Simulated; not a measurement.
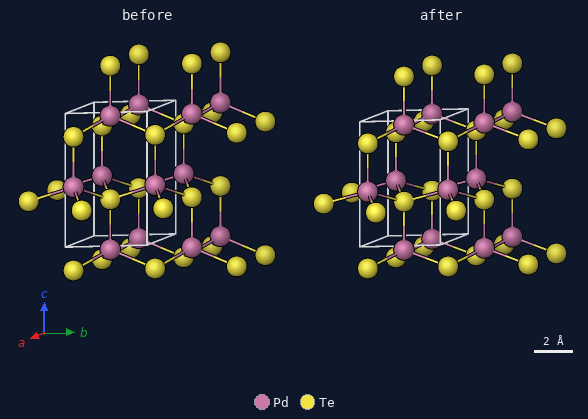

The structure of crystalline TePd (a generated structure, set up in P6_3mc) before (left) and after (right) a relaxation, at one scale.

A ball-and-stick model of the cell of the calculation, repeated 2 × 2 × 1 with one cell outlined, seen slightly off an axis.

Case: cell and atoms relaxed from a first guess.

The calculation used DFT, PBE, PAW with the program's default frozen-core files, scalar-relativistic. Set-up: plane-wave cutoff 420 eV; k-point mesh 9 × 9 × 5; occupations fermi dirac; smearing width 0.08 eV; no spin polarisation; cell and atoms relaxed; force threshold 0.005 eV/Å; at most 80 steps.

### Summarise the run.

Over 5 accepted moves (6 points after the start) the energy falls by 0.209 eV per cell of the calculation. Largest force component: 0.047 eV/Å at the start, 0.0015 eV/Å at the end. Pressure: −5.07 GPa at the start and 0.00 GPa at the end. At 1 point the geometry stayed and the basis and grid were re-selected for the new cell (energy shift of 2.9 meV per cell of the calculation at most each time). The largest moves relative to the cell, 0.035 Å, are those of Pd and Te atoms. By element the largest moves are Pd 0.035 Å, Te 0.035 Å. Cell: a = b 4.433 → 4.357 Å (−1.7 %), c 7.226 → 6.765 Å (−6.4 %). Volume −9.6 %. Near-neighbour distances that change, for instance: Pd–Te 2.717 → 2.613 Å, Pd–Te 2.712 → 2.631 Å. Among the angles between lasting bonds that change: Pd–Te–Pd 109.3° → 107.0°, Te–Pd–Te 109.3° → 107.0°, Te–Pd–Te 109.6° → 111.8°. The space group stays P6_3mc (No. 186).

Run time: the run behind this (4 atoms in its input) took 86 s (wall time) on one thread (processor not recorded). Command: `dft run input.yaml --threads 1 --pin off --max-ram 3072MiB --backend cpu --events-out ev --progress --plain --runs-dir out`. The program was a development build.
